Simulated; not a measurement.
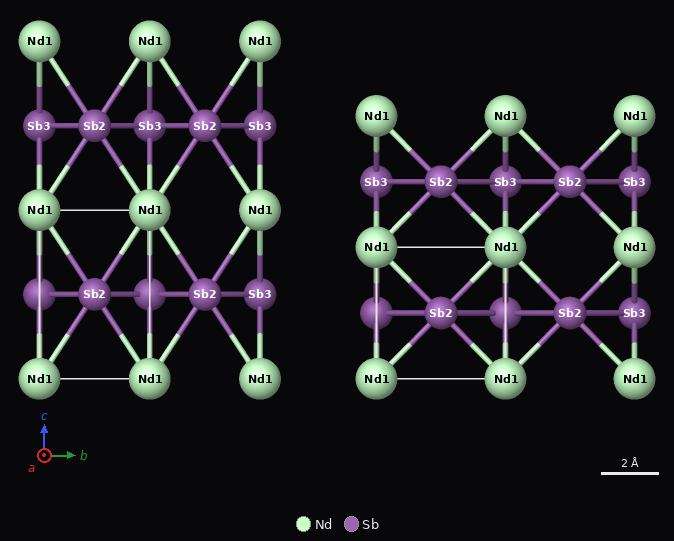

Two geometries of a crystal of NdSb₂ (a generated structure, set up in P4/mmm) (coarse preliminary run), drawn at one scale. One is the start of a relaxation, the other its converged end. Style: ball-and-stick. Shown: the cell of the calculation, repeated 1 × 2 × 2 with one cell outlined, along the a axis.

Method: DFT PBE, scalar-relativistic, plane waves, PAW; 4f electrons in the core of a trivalent norm-conserving potential. Settings: plane-wave cutoff 660 eV; k-point mesh 4 × 4 × 4; occupations gaussian; smearing width 0.1 eV; no spin polarisation; cell and atoms relaxed; force threshold 0.04 eV/Å; at most 70 steps.

**Which of the two is the end point?**

The right one is the relaxed one. The energy falls by 682 meV per atom in 7 accepted moves (8 points after the start). All forces vanish by symmetry, so only the cell relaxes. The pressure goes from 7.99 to 0.21 GPa. At 1 point the geometry stayed and the basis and grid were re-selected for the new cell (energy shift of 3.3 meV per atom at most each time). No atom moves by more than 0.005 Å relative to the cell. Cell: a = b 3.916 → 4.582 Å (+17.0 %), c 5.990 → 4.666 Å (−22.1 %). Volume +6.6 %. Near-neighbour distances that change, for instance: Sb2–Sb3 2.769 → 3.240 Å, Nd1–Sb2 3.578 → 3.269 Å. The space group stays P4/mmm (No. 123).

Limits of the set-up: the k-point mesh is coarse for a cell with partly filled bands.

The PBE cell relaxation behind this (3 atoms in its input) needed 48 s (wall time) on one thread of Arm Neoverse V1, with a peak memory of 0.4 GiB. Command: `dft run input.yaml --threads 1 --pin off --max-ram 2560MiB --backend cpu --events-out ev --progress --plain --runs-dir out`. The host was shared, so the time is rough. The program was a development build.
